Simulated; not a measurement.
Input of the run:

```
crystal:
  lattice:
    - [0.0, 5.322845, 0.0]
    - [5.322845, 0.0, 0.0]
    - [2.661423, 2.661423, -5.262286]
  atoms:
    - { symbol: Co, position: [0.0, 0.0, 0.0] }
    - { symbol: S, position: [0.387, 0.387, 0.736] }
    - { symbol: S, position: [0.613, 0.123, 0.264] }
    - { symbol: S, position: [0.877, 0.877, 0.736] }
    - { symbol: S, position: [0.123, 0.613, 0.264] }
    - { symbol: Cu, position: [0.75, 0.25, 0.5] }
    - { symbol: Cu, position: [0.25, 0.75, 0.5] }
    - { symbol: Sn, position: [0.5, 0.5, 0.0] }
  symmetry: { tolerance: 0.0003 }
kpoints:
  mp_grid: { grid: [7, 7, 7], shift: [0, 0, 0] }
  band_path:
    path:
      - [0.0, 0.0, 0.0]
      - [0.5, 0.5, 0.5]
      - [0.5, 0.5, 0.25]
      - [0.0, 0.5, 0.0]
      - [0.0, 0.0, 0.0]
      - [0.0, 0.0, -0.5]
      - [0.0, 0.37210642, -0.31394679]
      - [0.0, 0.62789358, 0.31394679]
      - [0.0, 0.0, 0.0]
      - [0.5, 0.5, 0.5]
      - [0.37210642, 0.62789358, 0.5]
    npoints: 6
magnetization:
  spin_polarized: false
scf:
  occupations: { method: gaussian, width: 0.1025 }
  lower_state_search: "off"
  max_iter: 200
hamiltonian:
  pseudopotentials: { kind: paw }
  xc: pbe
basis:
  ecutwfc: 420
  fft_grid_basis: typed
output:
  forces: true
  stress: true
  eigenvalues: true
  bader: true
  populations: true
  elf: true
  write_potential: true
  volumetric_format: npy
  dos:
    e_range: [-12, 8]
    de: 0.05
    projected: { site_lists: { Co: [Co], Cu: [Cu], S: [S], Sn: [Sn] } }
checkpoint:
  read: saved_state
```

What Bader charges does it give?

The Bader charges are Sn +1.51 e, Co +0.60 e, Cu +0.52 e and S −0.78 e. Summed over the cell, Sn gives up most (1.5 e) and S takes most (3.1 e). S has the largest basins, 22.6 Å³ on average, and Cu the smallest, 13.4 Å³.

The structure was built from a prototype or by substitution, so it need not be a known phase. The atoms aren't at rest in this cell (largest force 2.5 eV/Å), so the relaxed material can differ. The cell is at 6 GPa in this functional.

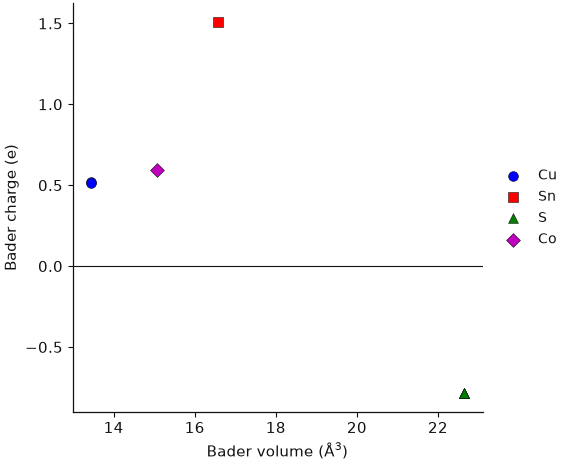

Bader charges of the atoms (positive: electrons lost), against the volumes of their basins.

(Drawn from a calculation with the program.)

Time and hardware: the run behind this (8 atoms in its input) needed 1.7 min of wall time on one thread (processor not recorded). The program was a development build.
